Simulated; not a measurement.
# SiGe$_{2}$: what the fields show

Input file:

```
crystal:
  lattice:
    - [3.955968109, 0.0, 0.0]
    - [-1.9779840545, 3.425968879, 0.0]
    - [0.0, 0.0, 9.6567647791]
  atoms:
    - { symbol: Si, position: [0.0, 0.0, 0.8784375496] }
    - { symbol: Ge, position: [0.6666666667, 0.3333333333, 0.5432106259] }
    - { symbol: Ge, position: [0.3333333333, 0.6666666667, 0.2026077087] }
    - { symbol: Ge, position: [0.6666666667, 0.3333333333, 0.7973922913] }
    - { symbol: Ge, position: [0.3333333333, 0.6666666667, 0.4567893741] }
    - { symbol: Si, position: [0.0, 0.0, 0.1215624504] }
kpoints:
  mp_grid: { grid: [6, 6, 2] }
  band_path:
    path:
      - [0.0, 0.0, 0.0]
      - [0.5, 0.0, 0.0]
      - [0.3333333333, 0.3333333333, 0.0]
      - [0.0, 0.0, 0.5]
      - [0.5, 0.0, 0.5]
      - [0.3333333333, 0.3333333333, 0.5]
      - [0.0, 0.361979, 0.328125]
      - [0.0, 0.0, 0.1]
    npoints: 1
hamiltonian:
  xc: pbe0
scf:
  occupations: { method: fixed }
  n_extra_bands: 5
output:
  forces: true
  stress: true
  eigenvalues: true
  write_density: true
  write_potential: true
  elf: true
  volumetric_format: npy
```

Launched as:

```sh
dft run input.yaml --threads 4 --pin off --max-ram 6451MiB --backend cpu --events-out ev --progress --plain --runs-dir out
```

Below, planes, directions and counts refer to the conventional cell (a = 3.96 Å, b = 3.96 Å, c = 9.66 Å, α = 90.00°, β = 90.00°, γ = 120.00°).

Space group P-3m1; started from the ordered alloy on diamond lattice prototype, which need not be the ambient phase.

Computed with DFT, PBE0, plane waves, PAW.

Core electrons are frozen (PAW), and the valence fields are smoothed inside the atomic spheres.

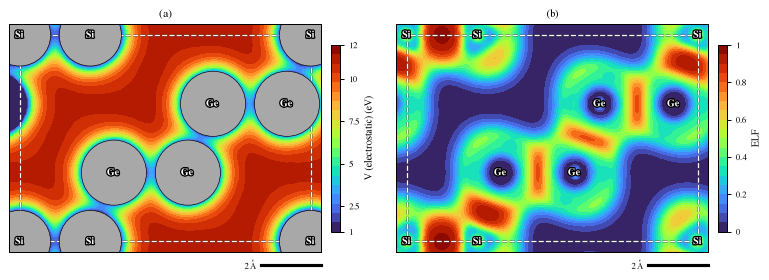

Figure 1. (a) electrostatic potential energy of an electron; (b) ELF on the (110) plane of the conventional cell. Grey discs cover the atomic cores in the potential map.

> What do the fields say about this system?

Atoms in the plane: Si and Ge.
Si–Si (2.35 Å): the ELF peaks at about 0.95 between the atoms; localised, covalent bonding.
Si–Ge (2.41 Å): the ELF peaks at about 0.95 between the atoms (a covalent bond).
Ge–Ge (2.43 Å): the ELF peaks at about 0.80 between the atoms (localised, covalent bonding).
Outside the cores the potential energy rises away from the atoms and is highest about 2.3 Å from the nearest atoms; its zero is arbitrary.

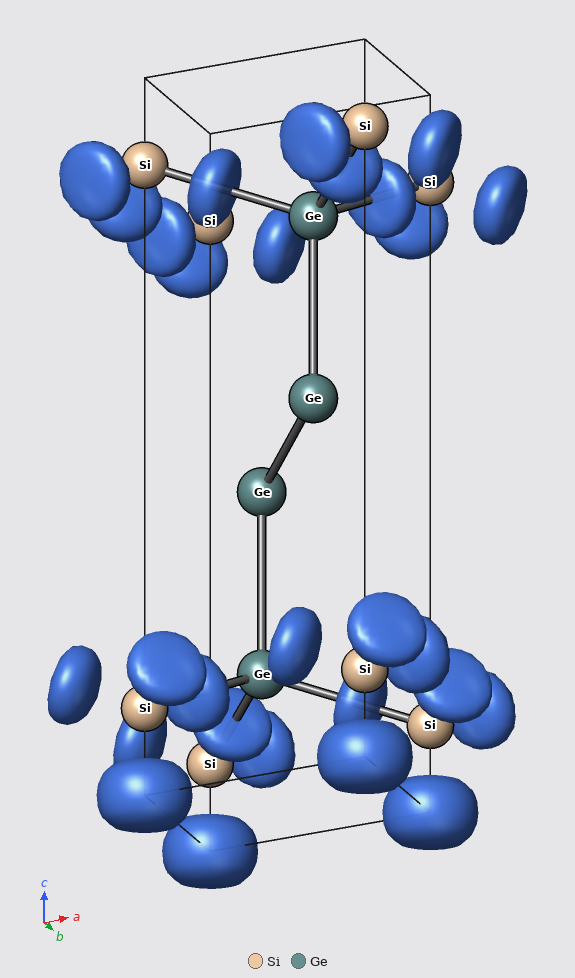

Figure 2. Isosurface of the ELF at 0.85 (blue), seen at an oblique angle. Only the valence region is drawn (cores and ρ < 0.01 e/Å³ removed). Sticks mark near contacts.

> What do the ELF domains correspond to?

The ELF exceeds this value in six regions between bonded Ge–Si atoms (shared pairs) and one region between bonded Si–Si atoms (shared pairs), counted in one cell of 6 atoms. Regions shared between cells count once.

> Metal or insulator at this level of theory?

It is gapped, with a Kohn–Sham gap of 1.7 eV at the computed k-points (the band edges may lie off the mesh, which would make the gap smaller).

The PBE0 single point behind this (6 atoms in its input) needed 1.8 min of wall time on 4 threads of Arm Neoverse V2, with a peak memory of 2 GiB. The host was shared with other jobs. The program was a development build.
